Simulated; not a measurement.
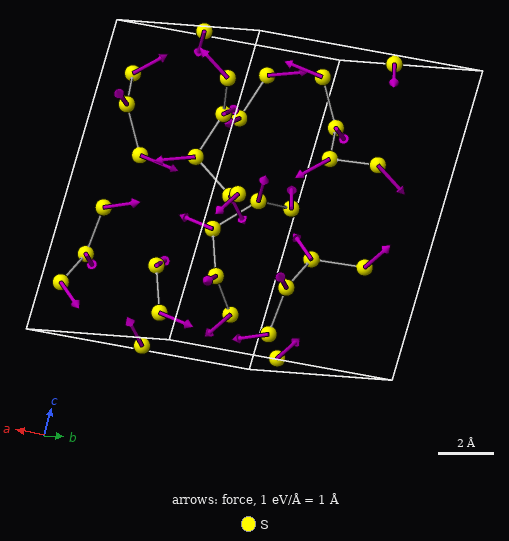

Starting geometry of solid S (built on the alpha type) with the computed forces as purple arrows. A ball-and-stick model of the reduced cell, seen from a free direction. Lengths and directions refer to the drawn axes.

Case: volume 30.866 Å^3/atom.

These are results of an electronic-structure code, DFT r2SCAN, scalar-relativistic, plane waves, PAW, not measurements.

Input file:
```yaml
crystal:
  lattice:
    - [0.0, 7.0336696515, 12.0666821909]
    - [5.8188231687, 0.0, 12.0666821909]
    - [5.8188231687, 7.0336696515, 0.0]
  atoms:
    - { symbol: S, position: [0.0861526146, 0.2575024885, 0.2753610173] }
    - { symbol: S, position: [0.3809838796, 0.2753610173, 0.2575024885] }
    - { symbol: S, position: [0.2753610173, 0.3809838796, 0.0861526146] }
    - { symbol: S, position: [0.2575024885, 0.0861526146, 0.3809838796] }
    - { symbol: S, position: [0.1638473854, 0.9924975115, 0.9746389827] }
    - { symbol: S, position: [0.8690161204, 0.9746389827, 0.9924975115] }
    - { symbol: S, position: [0.9746389827, 0.8690161204, 0.1638473854] }
    - { symbol: S, position: [0.9924975115, 0.1638473854, 0.8690161204] }
    - { symbol: S, position: [0.3290981585, 0.4303103109, 0.3611606418] }
    - { symbol: S, position: [0.8794308887, 0.3611606418, 0.4303103109] }
    - { symbol: S, position: [0.3611606418, 0.8794308887, 0.3290981585] }
    - { symbol: S, position: [0.4303103109, 0.3290981585, 0.8794308887] }
    - { symbol: S, position: [0.9209018415, 0.8196896891, 0.8888393582] }
    - { symbol: S, position: [0.3705691113, 0.8888393582, 0.8196896891] }
    - { symbol: S, position: [0.8888393582, 0.3705691113, 0.9209018415] }
    - { symbol: S, position: [0.8196896891, 0.9209018415, 0.3705691113] }
    - { symbol: S, position: [0.5067950674, 0.3974586064, 0.2681930325] }
    - { symbol: S, position: [0.8275532937, 0.2681930325, 0.3974586064] }
    - { symbol: S, position: [0.2681930325, 0.8275532937, 0.5067950674] }
    - { symbol: S, position: [0.3974586064, 0.5067950674, 0.8275532937] }
    - { symbol: S, position: [0.7432049326, 0.8525413936, 0.9818069675] }
    - { symbol: S, position: [0.4224467063, 0.9818069675, 0.8525413936] }
    - { symbol: S, position: [0.9818069675, 0.4224467063, 0.7432049326] }
    - { symbol: S, position: [0.8525413936, 0.7432049326, 0.4224467063] }
    - { symbol: S, position: [0.4531065633, 0.5545268559, 0.1024565454] }
    - { symbol: S, position: [0.8899100353, 0.1024565454, 0.5545268559] }
    - { symbol: S, position: [0.1024565454, 0.8899100353, 0.4531065633] }
    - { symbol: S, position: [0.5545268559, 0.4531065633, 0.8899100353] }
    - { symbol: S, position: [0.7968934367, 0.6954731441, 0.1475434546] }
    - { symbol: S, position: [0.3600899647, 0.1475434546, 0.6954731441] }
    - { symbol: S, position: [0.1475434546, 0.3600899647, 0.7968934367] }
    - { symbol: S, position: [0.6954731441, 0.7968934367, 0.3600899647] }
basis:
  ecutwfc: 600
  ecutrho_ratio: 5
kpoints:
  mp_grid: { grid: [4, 4, 4] }
hamiltonian:
  xc: r2scan
scf:
  occupations: { method: gaussian, width: 0.05 }
output:
  forces: true
  stress: true
  eigenvalues: true
relax:
  f_tol: 0.04
  max_steps: 40
  cell: { stress_tol: 0.4, fix: [volume] }
```

Launched with:
```bash
dft run input.yaml --threads 16 --pin off --max-ram 28672MiB --backend cpu --events-out ev --progress --plain --runs-dir out
```

> What follows when this structure is relaxed?

It isn't relaxed: the largest force vector, on S atoms, is 1.58 eV/Å. The final displacements follow the starting forces only in part (cosine between the two patterns 0.75). The largest moves relative to the cell, 0.10 Å, are those of 8 atoms (S9, S10, S11, S12 and others). S15 goes along [1 2 0]. The drawn cell changes at constant volume: a = b 9.129 → 9.061 Å (−0.7 %), c 13.396 → 13.552 Å (+1.2 %), α 106.1° → 105.5°, β 106.1° → 105.5°, γ 100.8° → 101.7°. Among the contacts that change: S10–S18 1.986 → 2.057 Å. The space group stays Fddd (No. 70). After 3 accepted moves (4 points after the start) the energy has fallen by 1.575 eV per cell of the calculation. The largest force component goes from 1.5 to 0.011 eV/Å. The pressure goes from 4.74 to −0.28 GPa. The SCF was repeated once at an unchanged geometry on a basis and grid sized afresh for the cell, which shifted the energy by 0.1 meV per cell of the calculation at most.

Timing: the r2SCAN fixed-volume relaxation behind this (32 atoms in its input) took 1.7 min of wall time on 16 threads of Intel Xeon 6975P-C (Granite Rapids), with a peak memory of 21 GiB. The host was shared, and the program was a development build.
